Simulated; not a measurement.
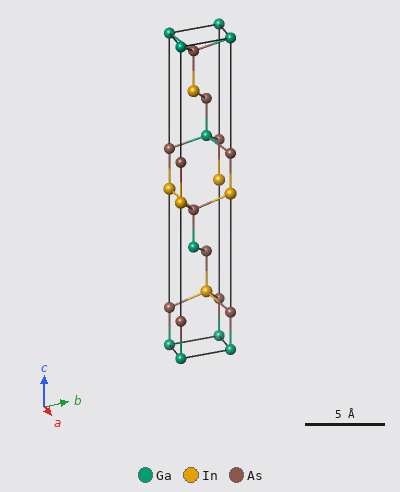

Figure 1. The structure as given in the input (ball-and-stick view of the cell 3 times as large as that of the calculation, set on its symmetry axes, seen slightly off an axis). Near neighbours in the crystal (not all of them lie inside the picture): Ga has 4 As at 2.45 to 2.52 Å; In has 4 As at 2.59 to 2.64 Å; As has 3 Ga at 2.52 Å and 1 In at 2.64 Å; As has 1 Ga at 2.45 Å and 3 In at 2.59 Å.

**InGaAs2: one change and its effect**

System: InGaAs2 (R3m, 4 atoms in the cell).
Method of run 1: DFT, PBE, plane waves, PAW, no spin polarisation.

The structure was built on a prototype by a generator; it need not be a known phase. The geometry comes from this level: r2SCAN. Text and figures count atoms from 1; the logs count them from 0 in places.

**The input, run 1**
```yaml
crystal:
  lattice:
    - [2.0828440003, 1.2025305443, 6.8182496306]
    - [-2.0828440003, 1.2025305443, 6.8182496306]
    - [0.0, -2.4050610885, 6.8182496306]
  atoms:
    - { symbol: Ga, position: [0.9998853151, -0.0001146849, -0.0001146849] }
    - { symbol: In, position: [0.4995097794, 0.4995097794, 0.4995097794] }
    - { symbol: As, position: [0.3703333142, 0.3703333142, 0.3703333142] }
    - { symbol: As, position: [0.8802715914, 0.8802715914, 0.8802715914] }
kpoints:
  mp_grid: { grid: [8, 8, 8] }
  band_path:
    path:
      - [0.0, 0.0, 0.0]
      - [-0.5, -0.5, -0.5]
      - [-0.5, -0.1874041084, -0.8125958916]
      - [-0.1874041084, 0.1874041084, -0.5]
      - [0.0, 0.0, -0.5]
      - [0.0, 0.3437020542, -0.3437020542]
      - [-0.3437020542, 0.0, -0.6562979458]
      - [-0.5, 0.0, -0.5]
    npoints: 1
hamiltonian:
  xc: pbe
scf:
  occupations: { method: fermi_dirac, width: 0.02 }
  n_extra_bands: 5
output:
  forces: true
  stress: true
  eigenvalues: true
```

Launched with:
```bash
dft run input.yaml --threads 2 --pin off --max-ram 2764MiB --backend cpu --events-out ev --progress --plain --runs-dir out
```

Hardware: 2 threads of Arm Neoverse V1, 24 GiB of memory available, shared host.

**Output, shortened to warnings, some set-up lines, iterations and results (run 1)**
```
Basis set: ecut = 420 eV, 1973 PW (Γ), FFT grids on a1−a3, a2−a3, a3, exchange–correlation on 60×60×100 points (8 copies of the dense FFT grid, shifted against one another)
Symmetry: 6 space group operations
k-points: 65 of 512 (time reversal used)
Initial density: superposition of atomic densities (neutral atoms: chi_scale 0, normalization atom), corrected by the library's trained network
[...]
SCF iter   1: F=—  HF=-19094.187103 eV  |F-HF|=—  |Δ(HF+E_count)|=         —  Δρ=2.15e-3  dr2=1.22e-2  ethr=1.77e-3  ⟨swp⟩=6.3  Hψ=8456  notcnv=0
SCF iter   2: F=—  HF=-19094.182028 eV  |F-HF|=—  |Δ(HF+E_count)|=   5.08e-3  Δρ=1.09e-3  dr2=2.44e-3  ethr=2.17e-5  ⟨swp⟩=2.0  Hψ=4092  notcnv=0  defer=62
SCF iter   3: F=—  HF=-19094.181588 eV  |F-HF|=—  |Δ(HF+E_count)|=   4.40e-4  Δρ=4.87e-4  dr2=3.21e-4  ethr=4.35e-6  ⟨swp⟩=2.0  Hψ=3516  notcnv=0  defer=62
SCF iter   4: F=—  HF=-19094.181494 eV  |F-HF|=—  |Δ(HF+E_count)|=   9.42e-5  Δρ=2.13e-4  dr2=7.32e-5  ethr=5.74e-7  ⟨swp⟩=2.0  Hψ=3261  notcnv=0  defer=62
SCF iter   5: F=—  HF=-19094.181525 eV  |F-HF|=—  |Δ(HF+E_count)|=   3.10e-5  Δρ=8.58e-5  dr2=1.32e-5  ethr=1.31e-7  ⟨swp⟩=2.3  Hψ=2814  notcnv=0  defer=62
SCF iter   6: F=—  HF=-19094.181539 eV  |F-HF|=—  |Δ(HF+E_count)|=   1.48e-5  Δρ=2.85e-5  dr2=1.17e-6  ethr=2.35e-8  ⟨swp⟩=2.0  Hψ=3254  notcnv=0  defer=62
SCF iter   7: F=—  HF=-19094.181541 eV  |F-HF|=—  |Δ(HF+E_count)|=   1.70e-6  Δρ=1.12e-5  dr2=1.34e-7  ethr=2.09e-9  ⟨swp⟩=2.0  Hψ=3904  notcnv=0  defer=62
SCF iter   8: F=-19094.181541 eV  HF=-19094.181541 eV  |F-HF|=9.17e-9  |Δ(HF+E_count)|=   2.41e-7  Δρ=3.00e-6  dr2=9.09e-9  ethr=1.79e-10  ⟨swp⟩=8.1  Hψ=9584  notcnv=0
SCF 1 converged in 8 iterations: F = -19094.181541 eV  dr2 = 9.09e-9
NSCF: frozen V_eff on 8 k-points
SCF converged after 8 iterations
Free energy (F): -19094.181541 eV
Harris-Foulkes:  -19094.181541 eV  (|F-HF|=9.17e-9)
Internal energy: -19094.181374 eV  (E = F + TS)
E sigma→0 (E₀):  -19094.181458 eV
Entropy (-TS):   -0.000167 eV (-0.042 meV/atom)
Fermi energy:    7.833928 eV
--- Per-component energies (eV) ---
  E_band       = -637.147031
  E_kinetic    = 565.523346
  E_local      = -7286.824504  (includes V_loc(G=0)·N_el)
  E_nonlocal   = -549.023109
  E_hartree    = 3600.515337
  E_xc         = -442.573318
  E_vxc        = -315.528283  (∫ρ·V_xc dr)
  E_paw        = -9815.226415  (= ΣΔE_a)
  E_vpaw       = -252.321559  (= ΣTr[D̂ρ^β])
  E_aug_tail   = -0.000066  (compensation charges beyond the density's cutoff)
  E_ewald      = -5166.572645
  E_smearing   = -0.000167  (= −TS)
  E_closure    = -0.000000  (closes the sum)
  Σ components = -19094.181541   (vs F -19094.181541, Δ=0.00e0)
--- Forces (eV/Å), atoms counted from 1 ---
  atom   1  Ga    -0.00000000     0.00000000     0.06021652
  atom   2  In    -0.00000000    -0.00000000    -0.04953835
  atom   3  As     0.00000000    -0.00000000    -0.00150336
  atom   4  As     0.00000000    -0.00000000    -0.00917205
  max |Σ_I F_I| component: 2.76e-6 eV/Å
--- Stress (GPa, compression-positive) ---
        2.279465       0.000000       0.000000
        0.000000       2.279465       0.000000
        0.000000       0.000000       2.447183
  P = ⅓ Tr σ = 2.3354 GPa (23.354 kbar)
```

For run 2 the input was changed thus:
```diff
-  xc: pbe
+  xc: r2scan
```

How does run 2 compare with run 1?

The total energies belong to different methods, so their difference says nothing on which is more stable or more accurate. A gap of 0.12 eV opens on the mesh, where run 1 has none. The pressure goes from 2.34 to 0.00 GPa. The largest force goes from 0.060 to 0.005 eV/Å. The functional changes from PBE to r2SCAN. The SCF takes 7 iterations against 8. The default cutoff goes from 420 to 500 eV with the change. The plane waves at Γ go from 1973 to 2599. On the same kind of shared host run 2 took about 2.5 times as long.

**Output, shortened to warnings, some set-up lines, iterations and results (run 2)**
```
Basis set: ecut = 500 eV, 2599 PW (Γ), FFT grids on a1−a3, a2−a3, a3, exchange–correlation on 128×128×216 points (64 copies of the dense FFT grid, shifted against one another)
Symmetry: 6 space group operations
k-points: 65 of 512 (time reversal used)
Initial density: superposition of atomic densities (neutral atoms: chi_scale 0, normalization atom), corrected by the library's trained network
[...]
SCF iter   1: F=—  HF=-19132.784268 eV  |F-HF|=—  |Δ(HF+E_count)|=         —  Δρ=7.07e-3  dr2=2.79e-2  dr2_τ=1.27e-2  ethr=1.77e-3  ⟨swp⟩=6.4  Hψ=8873  notcnv=0
SCF iter   2: F=—  HF=-19132.797289 eV  |F-HF|=—  |Δ(HF+E_count)|=   1.30e-2  Δρ=2.33e-3  dr2=4.39e-3  dr2_τ=1.16e-4  ethr=4.98e-5  ⟨swp⟩=3.0  Hψ=4984  notcnv=0  defer=63
SCF iter   3: F=—  HF=-19132.797089 eV  |F-HF|=—  |Δ(HF+E_count)|=   2.00e-4  Δρ=1.49e-3  dr2=1.43e-3  dr2_τ=1.81e-5  ethr=7.83e-6  ⟨swp⟩=2.0  Hψ=3514  notcnv=0  defer=63
SCF iter   4: F=—  HF=-19132.797202 eV  |F-HF|=—  |Δ(HF+E_count)|=   1.13e-4  Δρ=2.75e-4  dr2=9.66e-5  dr2_τ=1.66e-6  ethr=2.55e-6  ⟨swp⟩=2.0  Hψ=3436  notcnv=0  defer=63
SCF iter   5: F=—  HF=-19132.797228 eV  |F-HF|=—  |Δ(HF+E_count)|=   2.59e-5  Δρ=9.15e-5  dr2=1.22e-5  dr2_τ=1.71e-7  ethr=1.72e-7  ⟨swp⟩=2.0  Hψ=3903  notcnv=0  defer=63
SCF iter   6: F=—  HF=-19132.797231 eV  |F-HF|=—  |Δ(HF+E_count)|=   2.79e-6  Δρ=4.14e-5  dr2=2.42e-6  dr2_τ=3.22e-8  ethr=2.17e-8  ⟨swp⟩=2.0  Hψ=3903  notcnv=0  defer=63
SCF iter   7: F=-19132.797232 eV  HF=-19132.797232 eV  |F-HF|=4.99e-8  |Δ(HF+E_count)|=   1.20e-6  Δρ=8.31e-6  dr2=9.19e-8  dr2_τ=1.60e-9  ethr=1.79e-10  ⟨swp⟩=7.8  Hψ=10441  …
SCF 1 converged in 7 iterations: F = -19132.797232 eV  dr2 = 9.19e-8
NSCF: frozen V_eff on 8 k-points
SCF converged after 7 iterations
Free energy (F): -19132.797232 eV
Harris-Foulkes:  -19132.797232 eV  (|F-HF|=4.99e-8)
Internal energy: -19132.797188 eV  (E = F + TS)
E sigma→0 (E₀):  -19132.797210 eV
Entropy (-TS):   -0.000044 eV (-0.011 meV/atom)
Fermi energy:    7.663295 eV
--- Per-component energies (eV) ---
  E_band       = -675.097438
  E_kinetic    = 564.268577
  E_local      = -7293.966724  (includes V_loc(G=0)·N_el)
  E_nonlocal   = -544.793659
  E_hartree    = 3607.314563
  E_xc         = -411.046332
  E_vxc        = -333.993430  (∫ρ·V_xc dr)
  E_paw        = -9885.398584  (= ΣΔE_a)
  E_vpaw       = -300.506763  (= ΣTr[D̂ρ^β])
  E_aug_tail   = -0.000045  (compensation charges beyond the density's cutoff)
  E_vtau       = 19.266464  (kinetic-family band-sum trace: ∫τ·v_τ [+ j·A + Jᵃ·Aᵃ] dr)
  E_ewald      = -5166.572645
  E_core_change = -2.602340  (= ΣΔE_core)
  E_smearing   = -0.000044  (= −TS)
  E_closure    = 0.000000  (closes the sum)
  Σ components = -19132.797232   (vs F -19132.797232, Δ=0.00e0)
--- Forces (eV/Å), atoms counted from 1 ---
  atom   1  Ga    -0.00000000    -0.00000000    -0.00460207
  atom   2  In    -0.00000000    -0.00000000    -0.00154034
  atom   3  As     0.00000000     0.00000000     0.00507316
  atom   4  As     0.00000000     0.00000000     0.00107051
  max |Σ_I F_I| component: 1.26e-6 eV/Å
--- Stress (GPa, compression-positive) ---
       -0.040844       0.000000       0.000000
        0.000000      -0.040844       0.000000
        0.000000       0.000000       0.070630
  P = ⅓ Tr σ = -0.0037 GPa (-0.037 kbar)
```

**The two runs side by side**

| quantity | run 1 | run 2 |
| --- | --- | --- |
| outcome | converged | converged |
| free energy per atom (eV) | −4773.5454 | −4783.1993 |
| gap on the mesh (eV) | 0.00 | 0.12 |
| pressure (GPa) | 2.34 | 0.00 |
| largest force (eV/Å) | 0.060 | 0.005 |
| SCF iterations | 8 | 7 |
| irreducible k-points | 65 | 65 |
| plane waves at Γ | 1973 | 2599 |
| wall time (shared host) | 13 s | 33 s |
